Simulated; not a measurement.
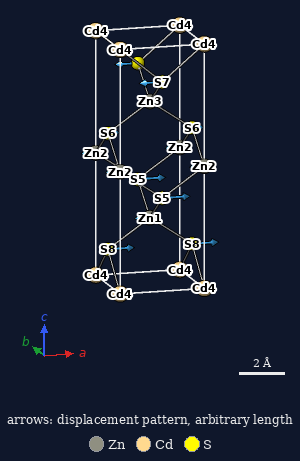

One vibrational mode of a crystal of Zn₃CdS₄ (a generated structure) at the zone centre. The blue arrows give the relative displacements of the atoms. Style: ball-and-stick. Shown: the cell of the calculation, slightly off an axis.

Level of theory: DFT PBE, scalar-relativistic, plane waves, PAW. Settings: plane-wave cutoff 420 eV; k-point mesh 8 × 8 × 4; occupations fixed; no spin polarisation.

Frequencies are those without the non-analytic (LO–TO) term.

Question: What mode is this, and where does it lie in the spectrum?

Answer: This is the E mode (doubly degenerate; one member of the set is drawn) at 7.82 THz, optical level 9 of 14, counted from below, infrared- and Raman-active by symmetry. All motion is along a; it stretches short S–Zn bonds (2.37 Å); the kinetic energy is shared as S 76 %, Zn 22 %, Cd 2 %. Its infrared intensity is 9.9 (D/Å)²/amu for the set.

The PBE phonon run behind this took 19 min of wall time on 4 threads of Arm Neoverse V2, with a peak memory of 4.4 GiB. The command was `dft run input.yaml --threads 4 --pin off --max-ram 8192MiB --backend cpu --events-out ev --progress --plain --runs-dir out`. The host was shared, and the program was a development build.
